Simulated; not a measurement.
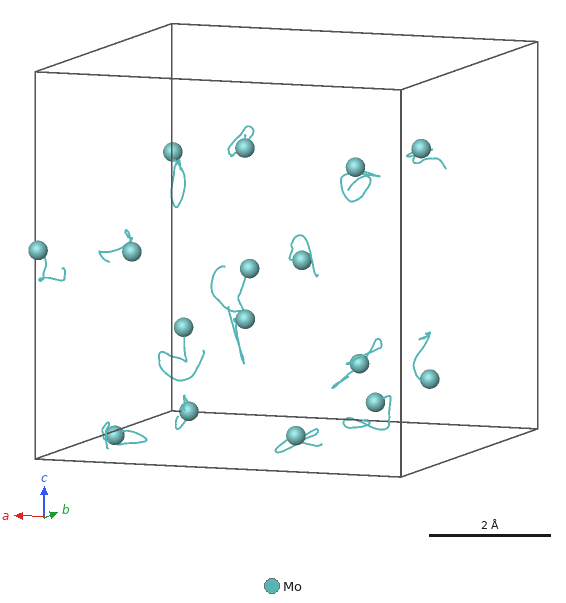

Molecular dynamics of a 16-atom cell of Mo, 315 fs long. It starts from the last geometry of an earlier run, with fresh velocities. Lines trace each atom's path, in the colour of its element; spheres stand at the starting positions. Seen from a free direction in the simulation cell.

These are results of an electronic-structure code, DFT LDA, scalar-relativistic, plane waves, PAW, not measurements. Set-up: plane-wave cutoff 420 eV; k-point mesh 2 × 2 × 2; Fermi-Dirac smearing 0.36 eV; low-accuracy preset; volume 1.1 times that of the reference crystal; Langevin thermostat and barostat (NPT); set temperature 2940 K; time step 2.25 fs; friction 0.005 per fs; target pressure 1 GPa.

The input:
```yaml
accuracy: low
crystal:
  lattice:
    - [6.503365, 0.0, 0.0]
    - [0.0, 6.503365, 0.0]
    - [0.0, 0.0, 6.503365]
  atoms:
    - { symbol: Mo, position: [-0.0492726, -0.0065755, 0.0020201] }
    - { symbol: Mo, position: [0.43554162, -0.02069504, 0.05082655] }
    - { symbol: Mo, position: [-0.04125553, 0.4729966, 0.00445969] }
    - { symbol: Mo, position: [-0.00301241, 0.01355198, 0.53741455] }
    - { symbol: Mo, position: [0.2099726, 0.25844921, 0.25092066] }
    - { symbol: Mo, position: [0.49238023, 0.54951236, 0.01575953] }
    - { symbol: Mo, position: [0.42218853, 0.0224329, 0.51606227] }
    - { symbol: Mo, position: [0.68656507, 0.24713137, 0.32421691] }
    - { symbol: Mo, position: [-0.05849459, 0.55190509, 0.46916382] }
    - { symbol: Mo, position: [0.18362108, 0.70171696, 0.1571108] }
    - { symbol: Mo, position: [0.24434191, 0.3208348, 0.74889884] }
    - { symbol: Mo, position: [0.45656317, 0.49823194, 0.47654945] }
    - { symbol: Mo, position: [0.73224436, 0.82163771, 0.27135744] }
    - { symbol: Mo, position: [0.69186886, 0.18288301, 0.78466487] }
    - { symbol: Mo, position: [0.22967706, 0.76271742, 0.74270351] }
    - { symbol: Mo, position: [0.72874704, 0.80931227, 0.71515797] }
basis:
  ecutwfc: 420.0
kpoints:
  mp_grid: { grid: [2, 2, 2] }
hamiltonian:
  xc: lda
scf:
  occupations: { method: fermi_dirac, width: 0.36 }
  lower_state_search: "off"
md:
  timestep: 2.25
  n_steps: 140
  ensemble: npt_langevin
  temperature: 2940.0
  initial_velocities: maxwell_boltzmann
  seed: 535766
  friction: 0.005
  pressure: 1.0
  fix_cell: [angles]
```

Command:
```bash
dft run input.yaml --threads 2 --pin off --max-ram 5120MiB --backend cpu --events-out ev --progress --plain --runs-dir out
```

Q: Describe the motion.

A: Root-mean-square distances from the starting positions over the second half, with the common drift of all atoms taken out: Mo 0.54 Å. Against the typical shortest distance between atoms in the first frame, about 2.5 Å these are large excursions, but over 315 fs one can't yet tell strong vibration from the start of diffusion. Over the second half the temperature averages 2822 K (spread ±679 K). The pressure hasn't settled at its target of 1.0 GPa. The potential energy in the second half lies on average 111 meV per atom below the first frame. The mean pressure there is 2.6 GPa. The volume ends −3.5 % from the start. The conserved quantity stays between −0.16 and 0.28 meV per atom of its start. A straight-line fit has a slope that amounts to +0.087 meV per atom over 315 fs (under 0.1 % of the mean kinetic energy), and the ripple about it is 0.1 % of the kinetic energy's fluctuation. With a drift under 2 % and a ripple under 7 %, the integration is accurate.

Limits of the set-up: the k-point mesh is coarse for a cell with partly filled bands; the program's low-accuracy preset was used.

The run took 17 min on 2 threads of Arm Neoverse V1, with other jobs on the host, peak memory 0.98 GiB.
